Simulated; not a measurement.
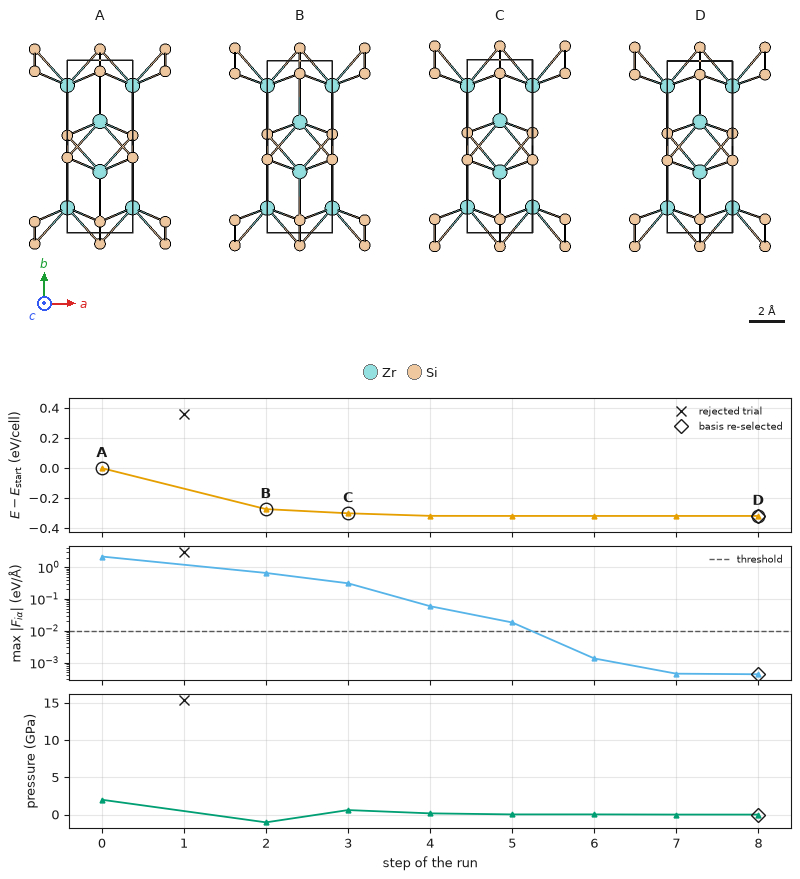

Frames of a relaxation of a crystal of ZrSi (built on the CrB type), marked on the history of the run. Style: ball-and-stick. Shown: the conventional cell (2 times the calculation's cell), along the c axis. Lengths and directions refer to the drawn axes.

Method: DFT PBE, scalar-relativistic, plane waves, PAW. Set-up: plane-wave cutoff 420 eV; k-point mesh 10 × 10 × 10; occupations gaussian; smearing width 0.05 eV; no spin polarisation; cell and atoms relaxed; force threshold 0.01 eV/Å; at most 60 steps.

Q: What happens along the run?

A: The largest moves relative to the cell, 0.15 Å, are those of Si atoms. Zr stays in place. The volume changes by +0.3 %, with a 3.786 → 3.777 Å (−0.2 %), b 10.005 → 9.961 Å (−0.4 %), c 3.731 → 3.766 Å (+0.9 %). Among the contacts that change: Si–Si 2.263 → 2.453 Å, Si–Zr 2.909 → 2.749 Å, Si–Zr 2.822 → 2.924 Å, Si–Zr 2.779 → 2.747 Å. The space group stays Cmcm (No. 63). Over 6 accepted moves (8 points after the start) the energy falls by 0.318 eV per cell of the calculation. Largest force component: 2.2 eV/Å at the start, 0.00043 eV/Å at the end. Pressure: 1.99 GPa at the start and 0.00 GPa at the end. The line search rejected the trial step at point 1 of the run. The SCF was repeated once at an unchanged geometry on a basis and grid sized afresh for the cell, which shifted the energy by less than 0.05 meV per cell of the calculation at most. From step 0 to 2: Si atoms move most (0.09 Å), volume +1.2 %, energy −0.272 eV per cell of the calculation. From step 2 to 3: Si atoms move most (0.05 Å), volume −1.4 %, energy −27.8 meV per cell of the calculation. From step 3 to 8: Zr atoms move most (0.03 Å), volume +0.5 %, energy −17.7 meV per cell of the calculation.

```tsv
step	E − E(0), meV/atom	largest force component, eV/Å	pressure, GPa	volume, Å³/atom	note
0	0.00	2.1600	1.99	17.663	
1	89.93	3.0036	15.38	16.354	rejected
2	-68.11	0.6584	-1.04	17.871	
3	-75.05	0.3116	0.61	17.625	
4	-79.33	0.0594	0.16	17.693	
5	-79.45	0.0183	0.02	17.708	
6	-79.46	0.0014	0.02	17.707	
7	-79.46	0.0004	0.00	17.710	
8	-79.47	0.0004	0.00	17.710	same geometry, new basis
```

The PBE cell relaxation behind this (4 atoms in its input) took 2.3 min on 2 threads of Arm Neoverse N1, with a peak memory of 0.53 GiB. The command was `dft run input.yaml --threads 2 --pin off --max-ram 2662MiB --backend cpu --events-out ev --progress --plain --runs-dir out`. The host was shared, so the time is rough. The program was a development build.
